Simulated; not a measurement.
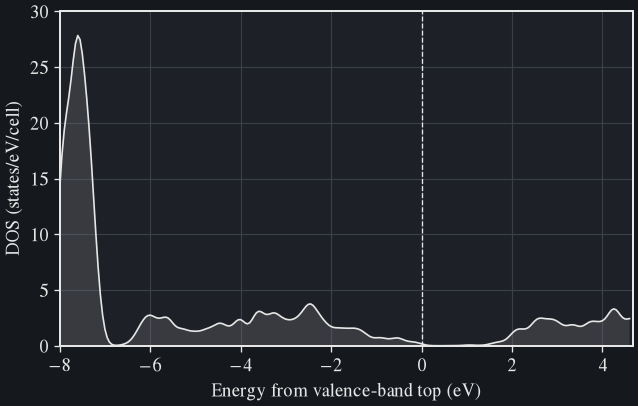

Density of states. Energies are counted from the top of the valence band. The curve is built from the levels of the k mesh with Gaussians 0.3 eV wide, which also blur the band edges.

The input:

```
crystal:
  lattice:
    - [3.9654433445, 0.0, 0.0]
    - [-1.9827216723, 3.4341746736, 0.0]
    - [0.0, 0.0, 6.7801769428]
  atoms:
    - { symbol: S, position: [0.6666666667, 0.3333333333, -0.0012317605] }
    - { symbol: Te, position: [0.3333333333, 0.6666666667, 0.4915730243] }
    - { symbol: Zn, position: [0.6666666667, 0.3333333333, 0.6570393659] }
    - { symbol: Zn, position: [0.3333333333, 0.6666666667, 0.1026193703] }
kpoints:
  mp_grid: { grid: [12, 12, 4] }
  band_path:
    path:
      - [0.0, 0.0, 0.0]
      - [0.5, 0.0, 0.0]
      - [0.3333333333, 0.3333333333, 0.0]
      - [0.0, 0.0, 0.5]
      - [0.5, 0.0, 0.5]
      - [0.3333333333, 0.3333333333, 0.5]
    npoints: 1
hamiltonian:
  xc: r2scan
scf:
  occupations: { method: fixed }
  n_extra_bands: 5
output:
  forces: true
  stress: true
  eigenvalues: true
  write_density: true
  write_potential: true
  elf: true
  volumetric_format: npy
```

Command:
```bash
dft run input.yaml --threads 4 --pin off --max-ram 3686MiB --backend cpu --events-out ev --progress --plain --runs-dir out
```

Q: Is there a gap at the Fermi level, and how wide?

A: There is a gap; over the k points computed it is 0.68 eV (direct among those points).

Q: Where is the tallest peak of the filled states in the window?

A: Within the window shown, the tallest peak of the filled states lies 7.6 eV under the valence-band top, at about 28 states per eV and cell.

Spin-orbit coupling is left out, which matters for Te.

Cost: the r2SCAN single point behind this (4 atoms in its input) took 29 s of wall time on 4 threads (processor not recorded). The program was a development build.
